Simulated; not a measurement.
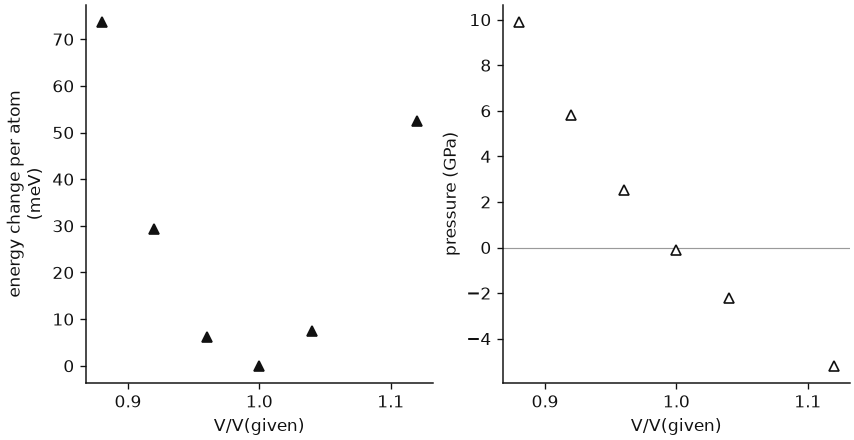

The picture above shows the energy change per atom and pressure against V/V(given) for Se, space group P6_3/mmc (No. 194).

Cell as given: a = 3.716 Å, b = 3.716 Å, c = 3.859 Å, α = 90.00°, β = 90.00°, γ = 120.00°; 2 atoms.

Method: plane-wave DFT, scalar-relativistic PAW made under PBE with cores redone for the functional, no dispersion; the given relaxed cell is scaled uniformly, energy at zero smearing counts from the unscaled cell, pressure at the given Fermi-Dirac smearing is positive in compression. Level: RPBE, no spin polarisation.

- wave cutoff: 420 eV
- smearing width: 0.1 eV
- k mesh: 11×11×9

V(given) is 23.08 Å³/atom.

The point at V/V(given) 1.08 is left out of the plot. What does the calculation give there?

```json
{"V/V(given)": "1.08", "energy change per atom (meV)": "25.61", "pressure (GPa)": "-3.87"}
```

Timing: 7 timed runs behind this (RPBE equation of state; inputs of 2 atoms) took 1.4 to 2.2 s of wall time each (median 1.6 s), on 2 threads (processor not recorded). The program was a development build.
